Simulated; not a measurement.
## Geometry relaxation, with input and output: Zn$_{2}$HS$_{2}$ (part 1 of 3)

- system: Zn$_{2}$HS$_{2}$ (10 atoms in the cell)
- method: DFT PBE, scalar-relativistic, plane waves, PAW, spin-polarised

It belongs to a series of runs on one base structure; here: zigzag ribbon, 4 formula units a period, edges capped with H, edge spins parallel.

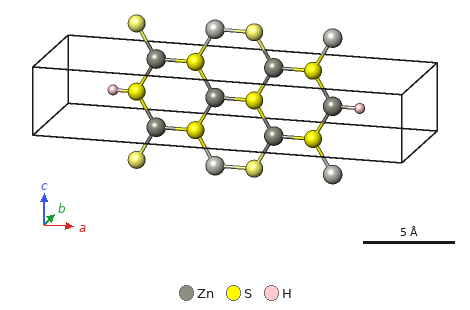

*The starting structure (ball-and-stick view of the cell of the calculation, with the vacuum cut short, seen slightly off an axis; neighbours outside the cell are drawn fainter). An atom can appear more than once, as a periodic image.*

Results in brief

```json
{"quantity": "outcome", "value": "converged"}
{"quantity": "electrons treated", "value": "74"}
{"quantity": "free energy", "value": "−16919.2228 eV"}
{"quantity": "Fermi energy", "value": "−2.380 eV"}
{"quantity": "gap on the k-point mesh", "value": "0.95 eV"}
{"quantity": "net moment of the cell", "value": "0.00 μB"}
{"quantity": "integrated absolute moment", "value": "0.00 μB"}
{"quantity": "final volume", "value": "839.23 Å³"}
{"quantity": "largest force (length of the vector) at the end", "value": "0.016 eV/Å"}
{"quantity": "hardware", "value": "4 threads of Arm Neoverse V1, 24 GiB of memory available, shared host"}
{"quantity": "wall time", "value": "2.9 min (CPU time 11 min)"}
{"quantity": "peak memory", "value": "1.6 GiB"}
```

Notes

Warnings of the run: starting moments were lost or changed; the exchange-correlation potential is rough where the density is thin.

Input file
```yaml
crystal:
  lattice:
    - [23.1, 0.0, 0.0]
    - [0.0, 9.3, 0.0]
    - [0.0, 0.0, 3.886087216]
  atoms:
    - { symbol: Zn, position: [0.301417013, 0.5, 0.0] }
    - { symbol: Zn, position: [0.4471075, 0.5, 0.5] }
    - { symbol: Zn, position: [0.592797987, 0.5, 1.0] }
    - { symbol: Zn, position: [0.7384884741, 0.5, 0.5], spin: 1.0 }
    - { symbol: S, position: [0.2528535173, 0.5, 0.5], spin: 1.0 }
    - { symbol: S, position: [0.3985440043, 0.5, 1.0] }
    - { symbol: S, position: [0.5442344913, 0.5, 0.5] }
    - { symbol: S, position: [0.6899249784, 0.5, 1.0] }
    - { symbol: H, position: [0.8055880412, 0.5, 0.5] }
    - { symbol: H, position: [0.1944119588, 0.5, 0.5] }
basis:
  ecutwfc: 420
kpoints:
  mp_grid: { grid: [1, 1, 14] }
hamiltonian:
  xc: pbe
scf:
  occupations: { method: gaussian, width: 0.05 }
output:
  forces: true
  stress: true
  eigenvalues: true
  populations: true
  write_density: true
  write_potential: true
  elf: true
  volumetric_format: npy
magnetization:
  spin_polarized: true
relax:
  adjacent_minimum: "off"
  f_tol: 0.02
  max_steps: 45
  cell: { fix: [a, b, alpha, beta, gamma], stress_tol: 0.03 }
```

Command:
```bash
dft run input.yaml --threads 4 --pin off --max-ram 11264MiB --backend cpu --events-out ev --progress --plain --runs-dir out
```

The program's output
```
Engine: dft, aarch64-unknown-linux-gnu
Pseudopotentials: kind: paw
Pseudopotential: Zn, paw, valence charge 12, recommended cutoff 420 eV (normal), Zn.paw
Pseudopotential: S, paw, valence charge 6, recommended cutoff 420 eV (normal), S.paw
Pseudopotential: H, paw, valence charge 1, recommended cutoff 420 eV (normal), H.paw
Functional definition: PBE
  parameter kappa = 0.804
  parameter beta = 0.06672455060314922
  exchange = pbe_x(kappa = kappa, mu = beta*pi^2/3)
  correlation = pbe_c(beta = beta)
Crystal: 10 atoms, lattice volume = 834.848 Å³
Basis set: ecut = 420 eV, 16319 PW (Γ), exchange–correlation on 320×128×54 points (8 copies of the dense FFT grid, shifted against one another)
Bands: 48, of which v1, the nominal top of the filled ones, is band 37 counted from 1 (36 counted from 0)
Symmetry: 4 space group operations
Space group: Pmm2 (ITA 25), of the structure as read, at distance tolerance 9.4e-5 Å
Magnetic group: BNS 25.57 (UNI 155), of the structure as read, at distance tolerance 9.4e-5 Å
k-points: 8 of 14
Non-local potential: Zn, projectors of the file, l = 0: 2, l = 1: 2, l = 2: 3, l = 3: 1
Non-local potential: S, projectors of the file, l = 0: 2, l = 1: 2, l = 2: 2
Non-local potential: H, projectors of the file, l = 0: 2, l = 1: 1
PAW form: soft (Blöchl's): semilocal exchange-correlation on the pseudo side does not see the compensation charge
PAW one-centre angular grid: Zn, 590 points (default); XC on 64 Gauss nodes
PAW one-centre angular grid: S, 110 points (default); XC on 64 Gauss nodes
PAW one-centre angular grid: H, 110 points (default); XC on 64 Gauss nodes
Initial density: superposition of atomic densities (neutral atoms: chi_scale 0, normalization atom)
Starting moments: Σ|m| = 2 μB on 2 of 10 sites
Initial wavefunctions: pseudopotential atomic-orbital guess
Functional: x = pbe(κ = 0.804, μ = 0.2195149727645171), c = pbe(β = 0.06672455060314922)
SCF iter   1: F=—  HF=-16922.208675 eV  |F-HF|=—  |Δ(HF+E_count)|=         —  Δρ=2.19e-2 (↑2.19e-2 ↓1.95e-2)  dr2=1.01e1  dr2_m=1.97e0  M=0.000 μB ∫|m|=0.225 μB  β_m=0.30  ethr=3.10e-3  ⟨swp⟩=9.9  Hψ=4160  notcnv=0  defer=2
preconditioner: auto → Resta (q_TF=auto, 1.822 Å⁻¹)  ε∞=2.3  [insulator: Δε(μ)=3.251 eV  Ē_g=9.888 eV  σ=0.050 eV  W_gap=1.00  n_scr=82 (ndim 8)  ℏωp=11.1 eV  f_vac=0.681  D(μ)=0.00/eV (n_scr^D=0)  ε∞_Penn≈2.3  vacuum switching on, ρ_ref=7.1e-3 e/Å³]
spin=Collinear: Resta preconditioning applied to the charge; magnetization (m = ρ↑ − ρ↓) channel mixes plain (no charge-response kernel on spin).
SCF iter   2: F=—  HF=-16919.746858 eV  |F-HF|=—  |Δ(HF+E_count)|=    2.46e0  Δρ=1.40e-2 (↑1.34e-2 ↓1.40e-2)  dr2=2.61e0  dr2_m=1.01e0  M=0.000 μB ∫|m|=0.171 μB  β_m=0.30  ethr=3.10e-3  ⟨swp⟩=3.1  Hψ=1631  notcnv=0  defer=69
SCF iter   3: F=—  HF=-16919.041269 eV  |F-HF|=—  |Δ(HF+E_count)|=   7.06e-1  Δρ=8.74e-3 (↑8.74e-3 ↓8.74e-3)  dr2=2.80e-1  dr2_m=5.12e-1  M=0.000 μB ∫|m|=0.133 μB  β_m=0.30  ethr=3.10e-3  ⟨swp⟩=3.4  Hψ=1297  notcnv=0  defer=82
SCF iter   4: F=—  HF=-16919.058050 eV  |F-HF|=—  |Δ(HF+E_count)|=   1.68e-2  Δρ=6.25e-3 (↑6.00e-3 ↓6.25e-3)  dr2=8.56e-2  dr2_m=2.61e-1  M=0.000 μB ∫|m|=0.102 μB  β_m=0.30  ethr=3.79e-4  ⟨swp⟩=2.7  Hψ=1000  notcnv=0  defer=90
SCF iter   5: F=—  HF=-16919.080123 eV  |F-HF|=—  |Δ(HF+E_count)|=   2.21e-2  Δρ=4.25e-3 (↑4.21e-3 ↓4.25e-3)  dr2=1.19e-2  dr2_m=1.33e-1  M=0.000 μB ∫|m|=0.077 μB  β_m=0.30  ethr=1.16e-4  ⟨swp⟩=2.7  Hψ=1248  notcnv=0  defer=90
SCF iter   6: F=—  HF=-16919.093632 eV  |F-HF|=—  |Δ(HF+E_count)|=   1.35e-2  Δρ=3.04e-3 (↑2.95e-3 ↓3.04e-3)  dr2=2.94e-3  dr2_m=6.82e-2  M=0.000 μB ∫|m|=0.059 μB  β_m=0.30  ethr=1.61e-5  ⟨swp⟩=2.0  Hψ=1256  notcnv=0  defer=90
SCF iter   7: F=—  HF=-16919.100233 eV  |F-HF|=—  |Δ(HF+E_count)|=   6.60e-3  Δρ=2.16e-3 (↑2.12e-3 ↓2.16e-3)  dr2=4.76e-4  dr2_m=3.49e-2  M=0.000 μB ∫|m|=0.045 μB  β_m=0.30  ethr=3.97e-6  ⟨swp⟩=2.2  Hψ=1109  notcnv=0  defer=79
Mixer restart at iter 7: flushing history
spin-set hold released at iteration 7 (site moments contracting): the magnetisation degrees of freedom join the quasi-Newton model from the next iteration; the mixer history was flushed
SCF iter   8: F=—  HF=-16919.103637 eV  |F-HF|=—  |Δ(HF+E_count)|=   3.40e-3  Δρ=1.55e-3 (↑1.51e-3 ↓1.55e-3)  dr2=1.30e-4  dr2_m=1.79e-2  M=0.000 μB ∫|m|=0.035 μB  β_m=0.65  ethr=6.43e-7  ⟨swp⟩=2.4  Hψ=1410  notcnv=0  defer=72
SCF iter   9: F=—  HF=-16919.108068 eV  |F-HF|=—  |Δ(HF+E_count)|=   4.43e-3  Δρ=1.17e-4 (↑1.05e-4 ↓1.17e-4)  dr2=2.23e-3  dr2_m=2.16e-5  M=0.000 μB ∫|m|=0.005 μB  β_m=0.48  ethr=1.76e-7  ⟨swp⟩=3.0  Hψ=1814  notcnv=0  defer=72
SCF iter  10: F=—  HF=-16919.107629 eV  |F-HF|=—  |Δ(HF+E_count)|=   4.39e-4  Δρ=5.09e-5 (↑5.09e-5 ↓4.57e-5)  dr2=4.30e-6  dr2_m=1.72e-5  M=0.000 μB ∫|m|=0.005 μB  β_m=0.73  ethr=1.76e-7  ⟨swp⟩=2.2  Hψ=1276  notcnv=0  defer=72
SCF iter  11: F=—  HF=-16919.107616 eV  |F-HF|=—  |Δ(HF+E_count)|=   1.25e-5  Δρ=2.45e-5 (↑2.38e-5 ↓2.45e-5)  dr2=1.65e-6  dr2_m=3.84e-6  M=0.000 μB ∫|m|=0.002 μB  β_m=0.87  ethr=5.81e-9  ⟨swp⟩=2.7  Hψ=1357  notcnv=0  defer=72
SCF iter  12: F=—  HF=-16919.107626 eV  |F-HF|=—  |Δ(HF+E_count)|=   9.94e-6  Δρ=2.02e-5 (↑2.02e-5 ↓1.91e-5)  dr2=6.85e-6  dr2_m=3.59e-7  M=0.000 μB ∫|m|=0.001 μB  β_m=0.87  ethr=2.22e-9  ⟨swp⟩=3.1  Hψ=1695  notcnv=0  defer=72
SCF iter  13: F=—  HF=-16919.107623 eV  |F-HF|=—  |Δ(HF+E_count)|=   3.25e-6  Δρ=1.82e-6 (↑1.82e-6 ↓1.77e-6)  dr2=1.74e-8  dr2_m=2.21e-8  M=0.000 μB ∫|m|=0.000 μB  β_m=0.93  ethr=1.35e-10  ⟨swp⟩=20.2  Hψ=7429  notcnv=0
SCF iter  14: F=—  HF=-16919.107623 eV  |F-HF|=—  |Δ(HF+E_count)|=   5.60e-8  Δρ=1.33e-6 (↑1.29e-6 ↓1.33e-6)  dr2=5.62e-8  dr2_m=5.78e-10  M=0.000 μB ∫|m|=0.000 μB  β_m=0.70  ethr=2.35e-11  ⟨swp⟩=9.2  Hψ=5412  notcnv=0
SCF iter  15: F=—  HF=-16919.107623 eV  |F-HF|=—  |Δ(HF+E_count)|=   2.10e-8  Δρ=2.92e-7 (↑2.76e-7 ↓2.92e-7)  dr2=1.21e-9  dr2_m=2.10e-10  M=0.000 μB ∫|m|=0.000 μB  β_m=0.62  ethr=2.35e-11  ⟨swp⟩=9.0  Hψ=4951  notcnv=0
SCF iter  16: F=-16919.107623 eV  HF=-16919.107623 eV  |F-HF|=4.37e-11  |Δ(HF+E_count)|=  3.20e-10  Δρ=1.03e-7 (↑1.03e-7 ↓8.90e-8)  dr2=2.20e-11  dr2_m=6.61e-11  M=0.000 μB ∫|m|=0.000 μB  ethr=1.64e-12  ⟨swp⟩=6.6  Hψ=3832  notcnv=0
WARN: the starting moments were not kept: the SCF closed with an absolute magnetisation of 9.0e-6 μB, where they sum to 2 μB in size (2 sites). That is at most 0.1 of that sum. Measured as dr2_m measures the in/out step, that magnetisation stands 1.1e-11 eV from none, at or under the dr2_threshold of 1.0e-7 eV: it is no larger than a step whose dr2_m would equal this threshold. The system may hold no moment; this SCF shows only that its start led to no more than that. To try another start: raise the starting moments (crystal.atoms[].spin, magnetization.per_species, magnetization.initial_magnetization, or on a non-collinear deck that types none of these the spinor_matrix: blocks that start its atoms; where the total moment is fixed, keep their sum and leave initial_magnetization as it is; typed ones take the place of any that the run laid by itself, positive ones on a crystal's lanthanoids without a Hubbard term where scf.initial_density.shell_occupations: [] is typed) or, if the notice of its spin-set hold's release reads "site moments contracting" or "site moments show no strong build", lengthen the hold (scf.mixing.spin_hold: { on: { confirm: 4 } }). Each may lead to a state that holds a moment. A second SCF, from the converged charge density, with the starting moments and any scf.initial_density.shell_occupations laid on it anew, would have followed, and was not run: the deck does not ask for one (magnetization.retry_lost_moments is false, the default). To let it run, set magnetization.retry_lost_moments: true and run the deck again, where that key's refused combinations let it; where memory then withholds it, that run's warning says so.
SCF 1 converged in 16 iterations: F = -16919.107623 eV  dr2 = 2.20e-11
  greatest PAW one-centre occupation: 0.986 electrons in one spin orbital (limit 2), on the Zn atom at site 0 (counted from 0), in its partial waves of l = 2
relax step   1: F+E_penalty+E_count = -16919.10762316 eV  Δ(F+E_penalty+E_count) = +0.000e0 eV  max|allowed force component| = 9.921e-1 eV/Å  Δτ_max = 0.0000 Å  P = +0.156 GPa  Ω = 834.848 Å³  fix = [a, b, alpha, beta, gamma]  reactions: a -0.307, b +0.031 GPa  (16 SCF iters, dr2 threshold 1.00e-7 eV, accepted)
Crystal: 10 atoms, lattice volume = 836.517 Å³
Basis set: ecut = 420 eV, 16355 PW (Γ), exchange–correlation on 320×128×54 points (8 copies of the dense FFT grid, shifted against one another)
Initial density: handed on by an earlier stage of this run
Starting moments: Σ|m| = 2 μB on 2 of 10 sites; this step starts from the density that it was given
Initial wavefunctions: those handed on with the density
iter 1 solved again at ethr=1.98e-5 eV; its pass at ethr=3.10e-3 eV (dr2=1.47e-2 eV) is discarded
SCF iter   1: F=—  HF=-16919.183854 eV  |F-HF|=—  |Δ(HF+E_count)|=         —  Δρ=1.96e-3 (↑1.94e-3 ↓1.96e-3)  dr2=1.55e-2  dr2_m=2.65e-2  M=0.000 μB ∫|m|=0.008 μB  β_m=0.30  ethr=1.98e-5  ⟨swp⟩=2.8  Hψ=3623  notcnv=0
preconditioner: auto → Resta (q_TF=auto, 1.821 Å⁻¹)  ε∞=2.3  [insulator: Δε(μ)=0.675 eV  Ē_g=9.878 eV  σ=0.050 eV  W_gap=1.00  n_scr=82 (ndim 8)  ℏωp=11.0 eV  f_vac=0.700  D(μ)=0.00/eV (n_scr^D=0)  ε∞_Penn≈2.3  vacuum switching on, ρ_ref=7.1e-3 e/Å³]
spin=Collinear: Resta preconditioning applied to the charge; magnetization (m = ρ↑ − ρ↓) channel mixes plain (no charge-response kernel on spin).
SCF iter   2: F=—  HF=-16919.185176 eV  |F-HF|=—  |Δ(HF+E_count)|=   1.32e-3  Δρ=1.39e-3 (↑1.33e-3 ↓1.39e-3)  dr2=3.92e-3  dr2_m=1.31e-2  M=0.000 μB ∫|m|=0.006 μB  β_m=0.55  ethr=1.98e-5  ⟨swp⟩=2.0  Hψ=850  notcnv=0
SCF iter   3: F=—  HF=-16919.188868 eV  |F-HF|=—  |Δ(HF+E_count)|=   3.69e-3  Δρ=2.80e-4 (↑2.64e-4 ↓2.80e-4)  dr2=2.28e-3  dr2_m=4.38e-4  M=0.000 μB ∫|m|=0.002 μB  β_m=0.51  ethr=5.30e-6  ⟨swp⟩=2.0  Hψ=1025  notcnv=0
SCF iter   4: F=—  HF=-16919.188488 eV  |F-HF|=—  |Δ(HF+E_count)|=   3.81e-4  Δρ=5.39e-5 (↑3.92e-5 ↓5.39e-5)  dr2=3.20e-5  dr2_m=7.38e-6  M=0.000 μB ∫|m|=0.001 μB  β_m=0.49  ethr=3.07e-6  ⟨swp⟩=2.1  Hψ=1213  notcnv=0
SCF iter   5: F=—  HF=-16919.188433 eV  |F-HF|=—  |Δ(HF+E_count)|=   5.47e-5  Δρ=1.86e-5 (↑1.36e-5 ↓1.86e-5)  dr2=4.57e-6  dr2_m=4.84e-7  M=0.000 μB ∫|m|=0.001 μB  β_m=0.50  ethr=4.32e-8  ⟨swp⟩=2.0  Hψ=1436  notcnv=0
iter 6 did not close the SCF: its close was put off for a magnetic moment that had not settled (scf_convergence_deferred on its scf_iter line)
SCF iter   6: F=-16919.188434 eV  HF=-16919.188434 eV  |F-HF|=4.71e-7  |Δ(HF+E_count)|=   7.35e-7  Δρ=6.70e-6 (↑5.63e-6 ↓6.70e-6)  dr2=7.60e-7  dr2_m=1.10e-7  M=0.000 μB ∫|m|=0.000 μB  β_m=0.57  ethr=1.35e-9  ⟨swp⟩=16.8  Hψ=6433  notcnv=0
iter 7 did not close the SCF: its close was put off for a magnetic moment that had not settled (scf_convergence_deferred on its scf_iter line)
SCF iter   7: F=-16919.188434 eV  HF=-16919.188434 eV  |F-HF|=5.78e-8  |Δ(HF+E_count)|=   6.07e-7  Δρ=2.37e-6 (↑2.37e-6 ↓2.30e-6)  dr2=8.95e-8  dr2_m=1.87e-8  M=0.000 μB ∫|m|=0.000 μB  β_m=0.60  ethr=1.03e-9  ⟨swp⟩=10.2  Hψ=5582  notcnv=0
iter 8 did not close the SCF: its close was put off for a magnetic moment that had not settled (scf_convergence_deferred on its scf_iter line)
SCF iter   8: F=-16919.188434 eV  HF=-16919.188434 eV  |F-HF|=1.72e-8  |Δ(HF+E_count)|=   1.13e-7  Δρ=1.17e-6 (↑1.17e-6 ↓1.16e-6)  dr2=2.49e-8  dr2_m=3.13e-9  M=0.000 μB ∫|m|=0.000 μB  β_m=0.56  ethr=1.21e-10  ⟨swp⟩=7.4  Hψ=5302  notcnv=0
SCF iter   9: F=-16919.188434 eV  HF=-16919.188434 eV  |F-HF|=1.59e-9  |Δ(HF+E_count)|=   6.74e-9  Δρ=3.54e-7 (↑3.54e-7 ↓3.52e-7)  dr2=1.38e-9  dr2_m=5.86e-10  M=0.000 μB ∫|m|=0.000 μB  ethr=3.37e-11  ⟨swp⟩=7.0  Hψ=4817  notcnv=0
the starting moments were not kept: the SCF closed with an absolute magnetisation of 3.1e-5 μB, where they sum to 2 μB in size (2 sites). That is at most 0.1 of that sum. Measured as dr2_m measures the in/out step, that magnetisation stands 1.4e-10 eV from none, at or under the dr2_threshold of 1.0e-6 eV: it is no larger than a step whose dr2_m would equal this threshold.
SCF 2 converged in 9 iterations: F = -16919.188434 eV  dr2 = 1.38e-9
relax step   2: F+E_penalty+E_count = -16919.18843443 eV  Δ(F+E_penalty+E_count) = -8.081e-2 eV  max|allowed force component| = 5.483e-1 eV/Å  Δτ_max = 0.0391 Å  P = +0.071 GPa  Ω = 836.517 Å³  energy of the carried Pulay correction = -1.643e-4 eV  fix = [a, b, alpha, beta, gamma]  reactions: a -0.227, b +0.030 GPa  (9 SCF iters, dr2 threshold 1.00e-6 eV, accepted)
Crystal: 10 atoms, lattice volume = 838.433 Å³
Basis set: ecut = 420 eV, 16391 PW (Γ), exchange–correlation on 320×128×54 points (8 copies of the dense FFT grid, shifted against one another)
iter 1 solved again at ethr=2.86e-5 eV; its pass at ethr=3.10e-3 eV (dr2=2.12e-2 eV) is discarded
```
